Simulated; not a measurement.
# Ru: a changed input and its effect

System: Ru (Pm-3m, 1 atom in the cell).
Method of run A: DFT, PBE, norm-conserving pseudopotentials, the program's default files, scalar-relativistic, no spin polarisation.

Its volume is 0.40 times that of the source entry. Text and figures count atoms from 1; the logs count them from 0 in places.

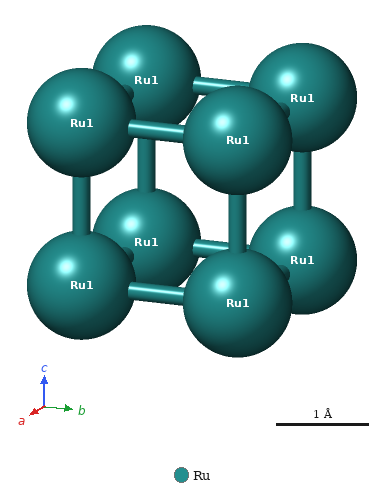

Figure 1. The structure as given in the input (ball-and-stick view of the cell of the calculation, seen slightly off an axis; atoms are numbered from 1 in the order of the input). Near neighbours in the crystal (not all of them lie inside the picture): Ru has 6 Ru at 1.85 Å.

**Input file, run A**
```yaml
crystal:
  lattice:
    - [1.8509446025, 0.0, 0.0]
    - [0.0, 1.8509446025, 0.0]
    - [0.0, 0.0, 1.8509446025]
  atoms:
    - { symbol: Ru, position: [0.0, 0.0, 0.0] }
kpoints:
  mp_grid: { grid: [15, 15, 15] }
scf:
  occupations: { method: fermi_dirac, width: 0.1 }
hamiltonian:
  xc: pbe
  pseudopotentials: { kind: nc }
output:
  forces: true
  stress: true
  eigenvalues: true
```

Command:
```bash
dft run input.yaml --threads 1 --pin off --max-ram 2048MiB --backend cpu --events-out ev --progress --plain --runs-dir out
```

Hardware: 1 thread of Arm Neoverse V1, 24 GiB of memory available, shared host.

**Output, shortened to warnings, some set-up lines, iterations and results (run A)**
```
Basis set: ecut = 1142.878222 eV, 587 PW (Γ), exchange–correlation on 48×48×48 points (8 copies of the dense FFT grid, shifted against one another)
Symmetry: 48 space group operations
k-points: 120 of 3375
Initial density: superposition of atomic densities (chi_scale 0.1, normalization cell)
[...]
SCF iter   1: F=—  HF=-2728.866334 eV  |F-HF|=—  |Δ(HF+E_count)|=         —  Δρ=5.73e-2  dr2=1.04e-1  ethr=3.10e-3  ⟨swp⟩=7.6  Hψ=11813  notcnv=0
SCF iter   2: F=—  HF=-2728.825263 eV  |F-HF|=—  |Δ(HF+E_count)|=   4.11e-2  Δρ=1.44e-2  dr2=3.54e-3  ethr=6.51e-4  ⟨swp⟩=2.7  Hψ=3282  notcnv=0  defer=13
SCF iter   3: F=—  HF=-2728.824342 eV  |F-HF|=—  |Δ(HF+E_count)|=   9.21e-4  Δρ=4.58e-3  dr2=2.50e-4  ethr=2.21e-5  ⟨swp⟩=2.5  Hψ=2119  notcnv=0  defer=13
SCF iter   4: F=—  HF=-2728.824333 eV  |F-HF|=—  |Δ(HF+E_count)|=   8.99e-6  Δρ=3.07e-4  dr2=1.20e-6  ethr=1.56e-6  ⟨swp⟩=2.2  Hψ=2303  notcnv=0  defer=13
SCF iter   5: F=—  HF=-2728.824332 eV  |F-HF|=—  |Δ(HF+E_count)|=   6.31e-7  Δρ=2.10e-5  dr2=1.34e-8  ethr=6.25e-10  ⟨swp⟩=11.8  Hψ=10224  notcnv=0
SCF iter   6: F=-2728.824332 eV  HF=-2728.824332 eV  |F-HF|=2.09e-11  |Δ(HF+E_count)|=   6.27e-9  Δρ=1.56e-6  dr2=3.63e-11  ethr=8.35e-11  ⟨swp⟩=3.5  Hψ=6016  notcnv=0
SCF 1 converged in 6 iterations: F = -2728.824332 eV  dr2 = 3.63e-11
SCF converged after 6 iterations
Free energy (F): -2728.824332 eV
Harris-Foulkes:  -2728.824332 eV  (|F-HF|=2.09e-11)
Internal energy: -2728.812330 eV  (E = F + TS)
E sigma→0 (E₀):  -2728.818331 eV
Entropy (-TS):   -0.012002 eV (-12.002 meV/atom)
Fermi energy:    56.626462 eV
--- Per-component energies (eV) ---
  E_band       = 389.703112
  E_kinetic    = 999.806751
  E_local      = -954.173842  (includes V_loc(G=0)·N_el)
  E_nonlocal   = 322.809462
  E_hartree    = 218.940847
  E_xc         = -490.839266
  E_vxc        = -416.620810  (∫ρ·V_xc dr)
  E_ewald      = -2825.356282
  E_smearing   = -0.012002  (= −TS)
  E_closure    = -0.000000  (closes the sum)
  Σ components = -2728.824332   (vs F -2728.824332, Δ=0.00e0)
--- Forces (eV/Å), atoms counted from 1 ---
  atom   1  Ru     0.00000000     0.00000000     0.00000000
  max |Σ_I F_I| component: 2.22e-31 eV/Å
--- Stress (GPa, compression-positive) ---
     1597.883605       0.000000       0.000000
        0.000000    1597.883605       0.000000
        0.000000       0.000000    1597.883605
  P = ⅓ Tr σ = 1597.8836 GPa (15978.836 kbar)
```

The input of run B differs as follows (lines with − go, lines with + come):
```diff
+  symmetry: { detect: false }
-  occupations: { method: fermi_dirac, width: 0.1 }
+  occupations: { method: methfessel_paxton, width: 0.005 }
+  hubbard: { sites: [{ species: Ru, l: d, u_eff: 2.0 }], double_counting: amf }
```

Predict how the results change.

The total energies belong to different models, so their difference says nothing on which is more stable or more accurate. The pressure goes from 1597.88 to 1595.96 GPa. The number of SCF iterations is the same. The irreducible k-points go from 120 to 1688. On the same kind of shared host run B took about 29 times as long.

**Output, shortened to warnings, some set-up lines, iterations and results (run B)**
```
Basis set: ecut = 1142.878222 eV, 587 PW (Γ), exchange–correlation on 48×48×48 points (8 copies of the dense FFT grid, shifted against one another)
Symmetry: 1 space group operations
k-points: 1688 of 3375 (time reversal used)
Initial density: superposition of atomic densities (chi_scale 0.1, normalization cell)
[...]
SCF iter   1: F=—  HF=-2728.861650 eV  |F-HF|=—  |Δ(HF+E_count)|=         —  Δρ=5.72e-2  dr2=1.03e-1  ethr=6.48e-4  ⟨swp⟩=1.0  Hψ=205813  notcnv=0
SCF iter   2: F=—  HF=-2728.831080 eV  |F-HF|=—  |Δ(HF+E_count)|=   3.06e-2  S|Δr|=    0.00e0  Δρ=1.37e-2  dr2=3.19e-3  ethr=6.41e-4  ⟨swp⟩=3.3  Hψ=39053  notcnv=0
SCF iter   3: F=—  HF=-2728.835741 eV  |F-HF|=—  |Δ(HF+E_count)|=   4.66e-3  S|Δr|=    0.00e0  Δρ=2.92e-3  dr2=1.07e-4  ethr=1.99e-5  ⟨swp⟩=3.6  Hψ=46119  notcnv=0  defer=63
SCF iter   4: F=—  HF=-2728.836174 eV  |F-HF|=—  |Δ(HF+E_count)|=   4.33e-4  S|Δr|=    0.00e0  Δρ=2.62e-4  dr2=1.00e-6  ethr=6.66e-7  ⟨swp⟩=2.9  Hψ=41847  notcnv=0  defer=63
SCF iter   5: F=—  HF=-2728.836175 eV  |F-HF|=—  |Δ(HF+E_count)|=   6.70e-7  S|Δr|=    0.00e0  Δρ=3.47e-5  dr2=2.64e-8  ethr=6.25e-10  ⟨swp⟩=9.7  Hψ=130185  notcnv=0
SCF iter   6: F=-2728.836175 eV  HF=-2728.836175 eV  |F-HF|=9.31e-10  |Δ(HF+E_count)|=   1.07e-8  S|Δr|=    0.00e0  Δρ=8.11e-6  dr2=1.33e-9  ethr=1.65e-10  ⟨swp⟩=3.7  …
SCF 1 converged in 6 iterations: F = -2728.836175 eV  dr2 = 1.33e-9
SCF converged after 6 iterations
Stability not checked: this state was not tested for a lower state beside it, because cold or Methfessel-Paxton smearing, or corrected tetrahedra, fill the levels in a way that the test cannot read (fill_not_monotonic; see scf.lower_state_search)
Free energy (F): -2728.836175 eV
Harris-Foulkes:  -2728.836175 eV  (|F-HF|=9.31e-10)
Internal energy: -2728.836166 eV  (E = F + TS)
E sigma→0 (E₀):  -2728.836172 eV
Entropy (-TS):   -0.000009 eV (-0.009 meV/atom)
Fermi energy:    56.674571 eV
--- Per-component energies (eV) ---
  E_band       = 389.635232
  E_kinetic    = 999.808703
  E_local      = -954.127994  (includes V_loc(G=0)·N_el)
  E_nonlocal   = 322.779744
  E_hartree    = 218.915321
  E_xc         = -490.836766
  E_vxc        = -416.619028  (∫ρ·V_xc dr)
  E_hubbard    = -0.018893  (on-site DFT+U / exact-exchange correction)
  E_vhub       = -0.037783  (the Hubbard potential's part of the band-sum identity)
  E_ewald      = -2825.356282
  E_smearing   = -0.000009  (= −TS)
  E_closure    = -0.000000  (closes the sum)
  Σ components = -2728.836175   (vs F -2728.836175, Δ=0.00e0)
DFT+U double counting: amf (around mean field; hamiltonian.hubbard.double_counting)
--- Forces (eV/Å), atoms counted from 1 ---
  atom   1  Ru     0.00000000     0.00000000    -0.00000000
  max |Σ_I F_I| component: 3.57e-9 eV/Å
--- Stress (GPa, compression-positive) ---
     1595.957971      -0.000029      -0.000028
       -0.000029    1595.958016      -0.000021
       -0.000028      -0.000021    1595.958215
  P = ⅓ Tr σ = 1595.9581 GPa (15959.581 kbar)
Occupation matrices written to [file]
```

**The two runs side by side**

| quantity | run A | run B |
| --- | --- | --- |
| outcome | converged | converged |
| free energy per atom (eV) | −2728.8243 | −2728.8362 |
| energy per atom, smearing taken to zero (eV) | −2728.8183 | −2728.8362 |
| pressure (GPa) | 1597.88 | 1595.96 |
| largest force (eV/Å) | 0.000 | 0.000 |
| SCF iterations | 6 | 6 |
| irreducible k-points | 120 | 1688 |
| plane waves at Γ | 587 | 587 |
| wall time (shared host) | 2.6 s | 76 s |

For run A: The cell is under a pressure of 1598 GPa at this level, so it is not at its volume of zero pressure. For run B: The cell is under a pressure of 1596 GPa at this level, so it is not at its volume of zero pressure.
